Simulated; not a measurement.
**What a change does: geometry relaxation on C**

System: C (Im-3m, 1 atom in the cell).
Method of run A: DFT, PBE, PAW with the program's earlier generated frozen-core files (soft_1), scalar-relativistic, PAW set soft_1, no spin polarisation.

The structure was built on a prototype by a generator; it need not be a known phase. Text and figures count atoms from 1; the logs count them from 0 in places.

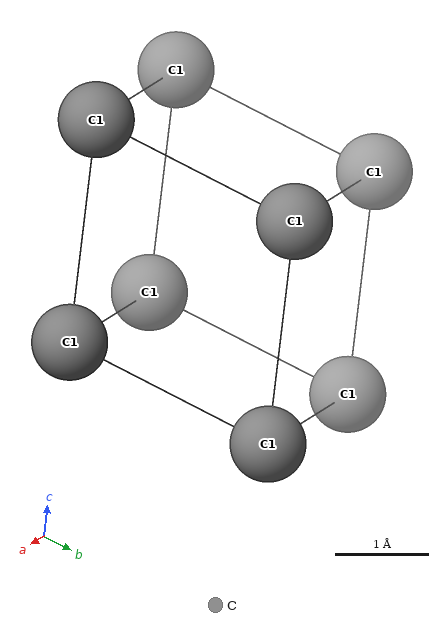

The starting structure (ball-and-stick view of the cell of the calculation, seen slightly off an axis; atoms are numbered from 1 in the order of the input). An atom can appear more than once, as a periodic image.

### Input, run A
```yaml
crystal:
  lattice:
    - [-1.40625, 1.40625, 1.40625]
    - [1.40625, -1.40625, 1.40625]
    - [1.40625, 1.40625, -1.40625]
  atoms:
    - { symbol: C, position: [0.0, 0.0, 0.0] }
kpoints:
  mp_grid: { grid: [16, 16, 16] }
scf:
  occupations: { method: fermi_dirac, width: 0.03 }
hamiltonian:
  xc: pbe
  pseudopotentials: { kind: paw, paw: { folder: soft_1 } }
output:
  forces: true
  stress: true
relax:
  f_tol: 0.005
  max_steps: 80
  cell: {}
```

Command:
```bash
dft run input.yaml --threads 1 --pin off --max-ram 2048MiB --backend cpu --events-out ev --progress --plain --runs-dir out
```

Hardware: 1 thread of Arm Neoverse V2, 24 GiB of memory available, shared host.

### Output, shortened to warnings, some set-up lines, iterations and results (run A)
```
Basis set: ecut = 420 eV, 225 PW (Γ), exchange–correlation on 36×36×36 points (8 copies of the dense FFT grid, shifted against one another)
Symmetry: 48 space group operations
k-points: 145 of 4096
Initial density: superposition of atomic densities (chi_scale 0.1, normalization cell)
[...]
SCF iter   1: F=—  HF=-245.932618 eV  |F-HF|=—  |Δ(HF+E_count)|=         —  Δρ=2.22e-2  dr2=4.11e-2  ethr=3.10e-3  ⟨swp⟩=6.0  Hψ=6768  notcnv=0
SCF iter   2: F=—  HF=-245.916895 eV  |F-HF|=—  |Δ(HF+E_count)|=   1.57e-2  Δρ=7.57e-3  dr2=4.67e-3  ethr=1.03e-3  ⟨swp⟩=2.0  Hψ=2520  notcnv=0  defer=15
SCF iter   3: F=—  HF=-245.915409 eV  |F-HF|=—  |Δ(HF+E_count)|=   1.49e-3  Δρ=7.83e-4  dr2=2.82e-5  ethr=1.17e-4  ⟨swp⟩=2.6  Hψ=1640  notcnv=0  defer=28
SCF iter   4: F=—  HF=-245.915437 eV  |F-HF|=—  |Δ(HF+E_count)|=   2.88e-5  Δρ=2.12e-4  dr2=4.01e-6  ethr=7.04e-7  ⟨swp⟩=2.2  Hψ=1126  notcnv=0  defer=28
SCF iter   5: F=-245.915436 eV  HF=-245.915436 eV  |F-HF|=2.04e-8  |Δ(HF+E_count)|=   1.52e-6  Δρ=2.32e-5  dr2=4.94e-8  ethr=2.50e-9  ⟨swp⟩=2.2  Hψ=2714  notcnv=0
[... 44 lines ...]
SCF iter   2: F=—  HF=-246.575252 eV  |F-HF|=—  |Δ(HF+E_count)|=   5.19e-7  Δρ=1.74e-5  dr2=9.38e-9  ethr=1.20e-9  ⟨swp⟩=1.2  Hψ=906  notcnv=0
SCF iter   3: F=—  HF=-246.575252 eV  |F-HF|=—  |Δ(HF+E_count)|=   4.56e-9  Δρ=1.41e-6  dr2=4.19e-11  ethr=2.34e-10  ⟨swp⟩=1.9  Hψ=1140  notcnv=0
SCF iter   4: F=-246.575252 eV  HF=-246.575252 eV  |F-HF|=0.00e0  |Δ(HF+E_count)|=  3.67e-11  Δρ=4.39e-8  dr2=4.15e-14  ethr=1.00e-12  ⟨swp⟩=4.0  Hψ=2189  notcnv=0
SCF 9 converged in 4 iterations: F = -246.575252 eV  dr2 = 4.15e-14
relax step   9: F+E_penalty+E_count = -246.57525239 eV  Δ(F+E_penalty+E_count) = +2.829e-5 eV  max|allowed force component| = 0.000e0 eV/Å  Δτ_max = 0.0000 Å  P = -0.005 GPa  …
basis re-selected at this cell: Δ(F+E_penalty+E_count) = +2.829e-5 eV, ΔP = -0.006 GPa vs the last step (what re-selecting the basis moved, of the pressure what is left beyond the Pulay correction that the steps carried, after the strain that the cell walked since its last selection, with what the …
SCF converged after 4 iterations
Free energy (F): -246.575252 eV
Harris-Foulkes:  -246.575252 eV  (|F-HF|=0.00e0)
Internal energy: -246.573701 eV  (E = F + TS)
E sigma→0 (E₀):  -246.574477 eV
Entropy (-TS):   -0.001551 eV (-1.551 meV/atom)
Fermi energy:    11.652011 eV
--- Per-component energies (eV) ---
  E_band       = 17.280044
  E_kinetic    = 77.041146
  E_local      = -33.544766  (includes V_loc(G=0)·N_el)
  E_nonlocal   = 26.074399
  E_hartree    = 4.768793
  E_xc         = -45.354151
  E_vxc        = -55.824980  (∫ρ·V_xc dr)
  E_paw        = -98.532458  (= ΣΔE_a)
  E_vpaw       = -6.003353  (= ΣTr[D̂ρ^β])
  E_aug_tail   = 0.000011  (compensation charges beyond the density's cutoff)
  E_ewald      = -177.026677
  E_smearing   = -0.001551  (= −TS)
  E_closure    = 0.000000  (closes the sum)
  Σ components = -246.575252   (vs F -246.575252, Δ=0.00e0)
--- Forces (eV/Å), atoms counted from 1 ---
  atom   1  C     -0.00000000     0.00000000     0.00000000
  max |Σ_I F_I| component: 9.50e-33 eV/Å
--- Stress (GPa, compression-positive) ---
       -0.005361       0.000000      -0.000000
        0.000000      -0.005361      -0.000000
        0.000000      -0.000000      -0.005361
  P = ⅓ Tr σ = -0.0054 GPa (-0.054 kbar)
--- Relaxed structure (7 steps of the walk, 7 accepted, 2 SCFs on fresh bases) ---
  F+E_penalty+E_count = -246.57525239 eV   max|allowed force component| = 0.000e0 eV/Å   (the final SCF, on the basis selected at the relaxed cell)
  cell:  # Å, volume = 6.6406 Å³
    - [-1.18408530120404, 1.18408530120404, 1.18408530120404]
    - [1.18408530120404, -1.18408530120404, 1.18408530120404]
    - [1.18408530120404, 1.18408530120404, -1.18408530120404]
  atoms:
    - { symbol: C, position: [0.0, 0.0, 0.0] }
```

For run B the input was changed thus:
```diff
+  algorithm: density_mixing
-  xc: pbe
+  xc: revpbe
```

What does this change do to the results?

The total energies belong to different methods, so their difference says nothing on which is more stable or more accurate. The volume per atom goes from 6.64 to 6.74 Å³. The functional changes from PBE to revPBE. The SCF takes 34 iterations over all geometry steps against 36.

### Output, shortened to warnings, some set-up lines, iterations and results (run B)
```
Basis set: ecut = 420 eV, 225 PW (Γ), exchange–correlation on 36×36×36 points (8 copies of the dense FFT grid, shifted against one another)
Symmetry: 48 space group operations
k-points: 145 of 4096
Initial density: superposition of atomic densities (chi_scale 0.1, normalization cell)
[...]
SCF iter   1: F=—  HF=-246.944581 eV  |F-HF|=—  |Δ(HF+E_count)|=         —  Δρ=2.31e-2  dr2=4.39e-2  ethr=3.10e-3  ⟨swp⟩=5.9  Hψ=6789  notcnv=0
SCF iter   2: F=—  HF=-246.928075 eV  |F-HF|=—  |Δ(HF+E_count)|=   1.65e-2  Δρ=8.06e-3  dr2=5.21e-3  ethr=1.10e-3  ⟨swp⟩=2.0  Hψ=2516  notcnv=0  defer=15
SCF iter   3: F=—  HF=-246.926372 eV  |F-HF|=—  |Δ(HF+E_count)|=   1.70e-3  Δρ=7.41e-4  dr2=2.89e-5  ethr=1.30e-4  ⟨swp⟩=2.7  Hψ=1639  notcnv=0  defer=28
SCF iter   4: F=—  HF=-246.926404 eV  |F-HF|=—  |Δ(HF+E_count)|=   3.15e-5  Δρ=2.30e-4  dr2=4.69e-6  ethr=7.23e-7  ⟨swp⟩=2.1  Hψ=1130  notcnv=0  defer=28
SCF iter   5: F=-246.926402 eV  HF=-246.926402 eV  |F-HF|=3.28e-8  |Δ(HF+E_count)|=   1.69e-6  Δρ=3.06e-5  dr2=8.47e-8  ethr=2.50e-9  ⟨swp⟩=2.1  Hψ=2704  notcnv=0
[... 42 lines ...]
SCF iter   2: F=—  HF=-247.525655 eV  |F-HF|=—  |Δ(HF+E_count)|=   1.47e-6  Δρ=1.41e-5  dr2=6.08e-9  ethr=7.41e-10  ⟨swp⟩=1.3  Hψ=933  notcnv=0
SCF iter   3: F=—  HF=-247.525655 eV  |F-HF|=—  |Δ(HF+E_count)|=   4.95e-9  Δρ=1.12e-6  dr2=2.73e-11  ethr=1.52e-10  ⟨swp⟩=2.0  Hψ=1161  notcnv=0
SCF iter   4: F=-247.525655 eV  HF=-247.525655 eV  |F-HF|=1.14e-13  |Δ(HF+E_count)|=  2.98e-11  Δρ=3.67e-8  dr2=2.56e-14  ethr=1.00e-12  ⟨swp⟩=4.0  Hψ=2191  notcnv=0
SCF 9 converged in 4 iterations: F = -247.525655 eV  dr2 = 2.56e-14
relax step   9: F+E_penalty+E_count = -247.52565460 eV  Δ(F+E_penalty+E_count) = +3.146e-6 eV  max|allowed force component| = 0.000e0 eV/Å  Δτ_max = 0.0000 Å  P = -0.001 GPa  …
basis re-selected at this cell: Δ(F+E_penalty+E_count) = +3.146e-6 eV, ΔP = -0.003 GPa vs the last step (what re-selecting the basis moved, of the pressure what is left beyond the Pulay correction that the steps carried, after the strain that the cell walked since its last selection, with what the …
SCF converged after 4 iterations
Free energy (F): -247.525655 eV
Harris-Foulkes:  -247.525655 eV  (|F-HF|=1.14e-13)
Internal energy: -247.523872 eV  (E = F + TS)
E sigma→0 (E₀):  -247.524763 eV
Entropy (-TS):   -0.001783 eV (-1.783 meV/atom)
Fermi energy:    11.480156 eV
--- Per-component energies (eV) ---
  E_band       = 16.740829
  E_kinetic    = 76.542068
  E_local      = -33.804416  (includes V_loc(G=0)·N_el)
  E_nonlocal   = 25.698364
  E_hartree    = 4.837744
  E_xc         = -45.276213
  E_vxc        = -55.696191  (∫ρ·V_xc dr)
  E_paw        = -99.387318  (= ΣΔE_a)
  E_vpaw       = -5.674497  (= ΣTr[D̂ρ^β])
  E_aug_tail   = 0.000011  (compensation charges beyond the density's cutoff)
  E_ewald      = -176.122446
  E_core_change = -0.011667  (= ΣΔE_core)
  E_smearing   = -0.001783  (= −TS)
  E_closure    = 0.000000  (closes the sum)
  Σ components = -247.525655   (vs F -247.525655, Δ=0.00e0)
--- Forces (eV/Å), atoms counted from 1 ---
  atom   1  C      0.00000000    -0.00000000    -0.00000000
  max |Σ_I F_I| component: 1.34e-32 eV/Å
--- Stress (GPa, compression-positive) ---
       -0.000791       0.000000       0.000000
        0.000000      -0.000791      -0.000000
       -0.000000      -0.000000      -0.000791
  P = ⅓ Tr σ = -0.0008 GPa (-0.008 kbar)
--- Relaxed structure (7 steps of the walk, 7 accepted, 2 SCFs on fresh bases) ---
  F+E_penalty+E_count = -247.52565460 eV   max|allowed force component| = 0.000e0 eV/Å   (the final SCF, on the basis selected at the relaxed cell)
  cell:  # Å, volume = 6.7434 Å³
    - [-1.1901645181817584, 1.1901645181817584, 1.1901645181817584]
    - [1.1901645181817584, -1.1901645181817584, 1.1901645181817584]
    - [1.1901645181817584, 1.1901645181817584, -1.1901645181817584]
  atoms:
    - { symbol: C, position: [0.0, 0.0, 0.0] }
```

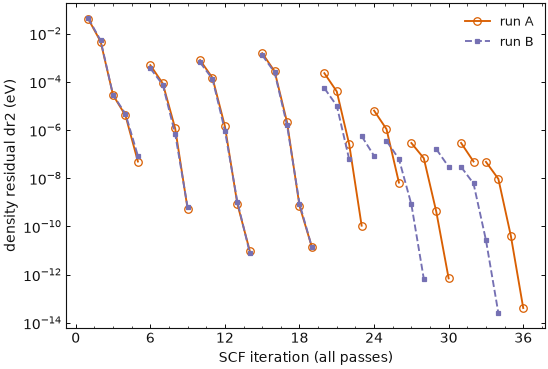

Convergence of the two runs: density residual dr2 against the SCF iteration. A break in a curve parts two SCF passes. Run A takes 36 iterations in all, and run B takes 34.

### The two runs side by side

| quantity | run A | run B |
| --- | --- | --- |
| outcome | converged | converged |
| free energy per atom (eV) | −246.5753 | −247.5257 |
| energy per atom, smearing taken to zero (eV) | −246.5745 | −247.5248 |
| pressure (GPa) | −0.01 | 0.00 |
| volume per atom (Å³) | 6.64 | 6.74 |
| largest force (eV/Å) | 0.000 | 0.000 |
| SCF iterations | 36 | 34 |
| irreducible k-points | 145 | 145 |
| wall time (shared host) | 5 s | 5 s |
